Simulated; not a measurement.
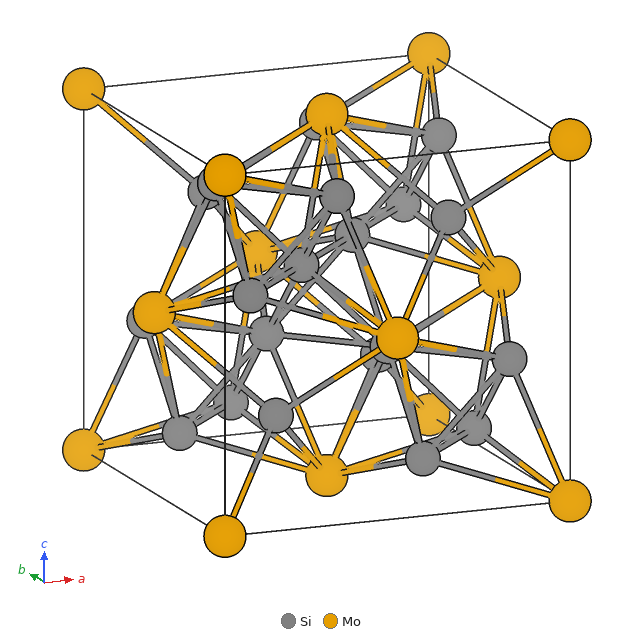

An orthographic ball-and-stick view of the structure, slightly off an axis. The wireframe shows the conventional unit cell. Cell: a = 6.97 Å, b = 6.97 Å, c = 6.97 Å, α = 90.00°, β = 90.00°, γ = 90.00°.

The structure comes from a structure type filled with these elements by a generator (whether the compound takes this form wasn't checked). Earlier steps of the study may have refined or changed the cell and positions. A calculation with the program used it as input.

Q: In words:

A: Chemical formula Si$_{5}$Mo. The atoms follow space group F-43m (No. 216); the Bravais lattice is face-centred cubic. Atoms per cell: 24 (20 Si, 4 Mo). Around each Mo lie 16 Si at about 2.9 to 3.0 Å. Si takes two kinds of site: 4c with four Mo in a tetrahedral arrangement at about 3.0 Å; 16e with six Si and three Mo (about 2.5 Å to Si, 2.9 Å to Mo). The bonds build a three-dimensional framework.

Method used: DFT PBE, scalar-relativistic, plane waves, PAW. It ran with plane waves up to 420 eV, k-points about 0.16 Å⁻¹ apart, Gaussian smearing of 0.1 eV, no spin polarisation.

Q: Is the electronic structure metallic or gapped?

A: No gap: in this calculation bands cross the Fermi level.

Q: How charged are the atoms, by the Bader scheme?

A: Si -0.12 to -0.05 e; Mo +0.54 e.

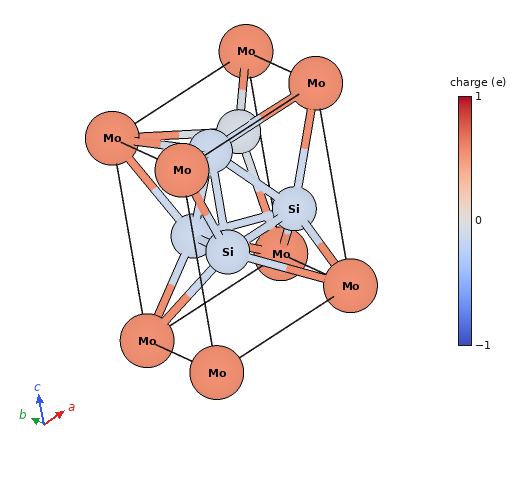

The atoms coloured by those charges. The run's cell of 6 atoms is drawn, so axes and origin can differ from the first picture.

Q: Does the calculation find this structure at rest?

A: Yes. All forces vanish to within 0.01 eV/Å. The pressure is 0.0 GPa, close to zero.

The PBE single point behind this (6 atoms in its input) took 63 s of wall time on one thread of Intel Xeon at 2.7 GHz, with a peak memory of 0.46 GiB. The command was `dft run input.yaml --threads 1 --pin off --max-ram 2560MiB --backend cpu --events-out ev --progress --plain --runs-dir out`. The host was shared, so the time is rough. The program was a development build.
